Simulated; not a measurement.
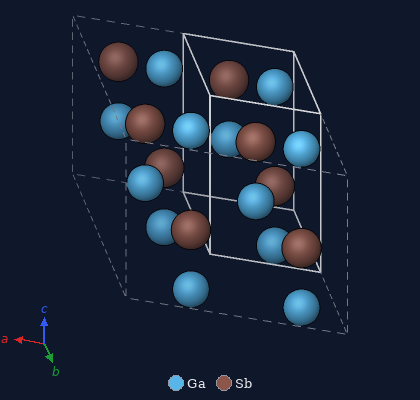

GaSb, space group P6_3mc (No. 186), a = 4.379 Å, b = 4.379 Å, c = 7.220 Å, α = 90.00°, β = 90.00°, γ = 120.00°. Source: the geometry relaxed with DFT, PBE, PAW with the program's default frozen-core files, scalar-relativistic; the starting structure was generated, so it need not be a known form of this composition. Forms under 0.4 % of the area are left out. Forms are taken in the Laue class: a face and its opposite count as one form.

Q: Estimate the growth shape by the BFDH rule (face distance proportional to 1/d, absences counted).

A: The forms computed, by share of the surface:

```tsv
form	faces	d (Å)	share of area (%)
{100}	6	3.792	40.4
{101}	12	3.357	39.4
{002}	2	3.610	20.2
```

The crystal is roughly equant (blocky). Widths along a, b and c stand as 1.00 : 1.00 : 0.91.

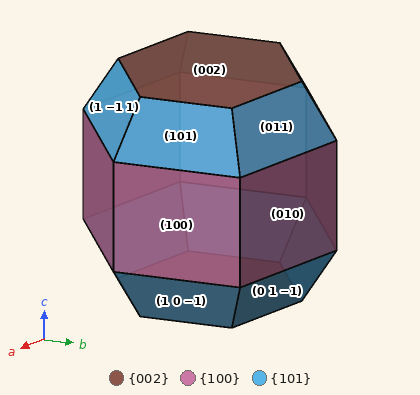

The computed shape, faces indexed. The rule is geometric and ignores bonding and growth conditions.

Timing: the run behind this (4 atoms in its input) took 85 s (wall time) on one thread of Arm Neoverse V1, with a peak memory of 0.42 GiB. Launch command: `dft run input.yaml --threads 1 --pin off --max-ram 3072MiB --backend cpu --events-out ev --progress --plain --runs-dir out`. The host was shared, and the program was a development build.
